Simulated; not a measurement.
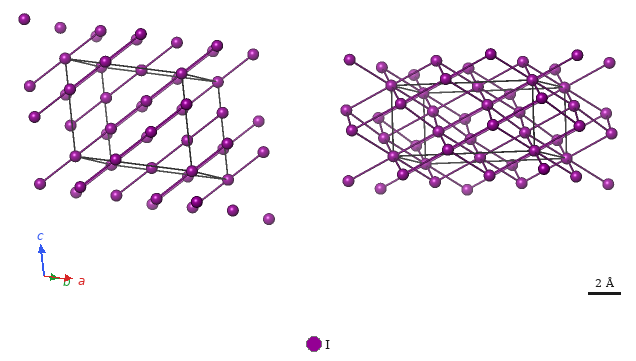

Two geometries of crystalline I (built on the Te_12 type), drawn at one scale. One is the start of a relaxation, the other its converged end. The picture is a ball-and-stick view of the conventional cell (2 times the calculation's cell), seen from a free direction. Lengths and directions refer to the drawn axes.

The calculation used an electronic-structure code, DFT PBE, scalar-relativistic, plane waves, PAW. Set-up: plane-wave cutoff 420 eV; k-point mesh 10 × 10 × 10; occupations gaussian; smearing width 0.1 eV; no spin polarisation; cell and atoms relaxed; force threshold 0.01 eV/Å; at most 80 steps.

Question: Which of the two is the end point?

Answer: The left one is the relaxed one. Case: Te type (C2/m, No. 12). The largest moves relative to the cell, 0.080 Å, are those of I atoms. The drawn cell changes as follows: a 9.735 → 8.139 Å (−16.4 %), b 5.452 → 6.119 Å (+12.2 %), c 4.552 → 6.345 Å (+39.4 %), β 91.9° → 105.3°; the volume changes by +26.2 %. Some distances before and after: I–I 3.731 → 2.970 Å, I–I 3.492 → 4.147 Å, I–I 3.567 → 4.144 Å, I–I 3.440 → 2.968 Å. The space group, which depends on the tolerance, stays C2/m (No. 12). Over 23 accepted moves (27 points after the start) the energy falls by 0.842 eV per cell of the calculation. The largest force component goes from 0.15 to 0.0023 eV/Å. Pressure: −1.09 GPa at the start and 0.00 GPa at the end. The line search rejected the trial step at point 7 of the run, counted from 0. The SCF was repeated 3 times at an unchanged geometry on a basis and grid sized afresh for the cell, which shifted the energy by 33.8 meV per cell of the calculation at most.

Limits of the set-up: an odd number of electrons was run without spin polarisation, which fails if the electron would localise.

Run time: the PBE cell relaxation behind this (3 atoms in its input) took 19 min (wall time) on one thread (processor not recorded). The program was a development build.
